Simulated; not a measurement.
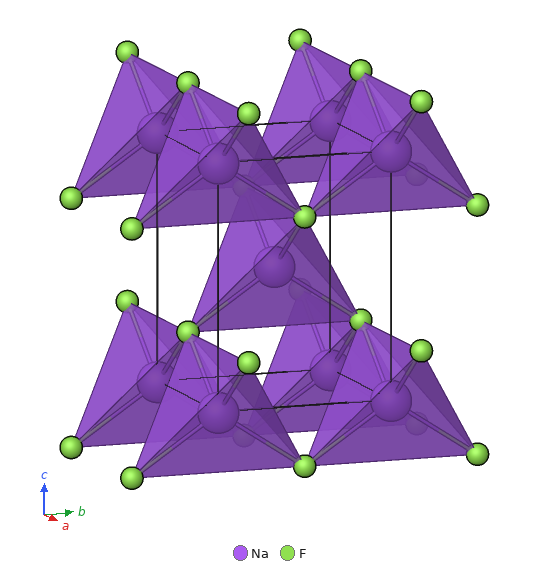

View slightly off an axis, drawn as a polyhedral model. The conventional unit cell is outlined; an atom on or near a face, edge or corner is repeated at each equivalent position. Some neighbours outside the box are added.

NaF, space group Imm2 (No. 44), a = 3.483 Å, b = 3.676 Å, c = 5.063 Å, α = 90.00°, β = 90.00°, γ = 90.00°. The cell started as a structure type filled with these elements by a generator (whether the compound takes this form wasn't checked). The cell was then strained or its atoms displaced on purpose. It was run through an electronic-structure code as a DFT input.

This one geometry was computed with an electronic-structure code (DFT, plane waves, PAW) at three levels of theory: PBE, HSE06 and r2SCAN. It was relaxed with r2SCAN and then strained.

Q: Which level gives the highest pressure at this volume, and what does that say about its equilibrium volume?

A: Highest: PBE (1.9 GPa), which points to the largest equilibrium volume. Lowest, with the smallest volume: r2SCAN (0.0 GPa). Levels within 0.5 GPa of each other can't be told apart.

Q: How does the band gap change with the level of theory?

A: PBE: a gap of 5.56 eV, direct; r2SCAN: a gap of 6.19 eV, direct; HSE06: a gap of 7.60 eV, direct.

Q: Collect the results in a table.

A:
| level | cutoff (eV) | k-mesh of the run's cell | gap (eV) | pressure (GPa) |
| --- | --- | --- | --- | --- |
| PBE | 420 | 8×8×8 | 5.56 | 1.9 |
| HSE06 | 420 | 6×6×6 | 7.60 | 0.7 |
| r2SCAN | 500 | 8×8×8 | 6.19 | 0.0 |

Gaps are taken on the k-mesh, the band path or extra points of each run.

Wall-clock times with 2 atoms in the input: PBE single point, 1.3 s; r2SCAN single point, 3 s; HSE06 single point, 17 s. They ran on 4 threads (processor not recorded). Each time covers all that its run computed. The program was a development build.
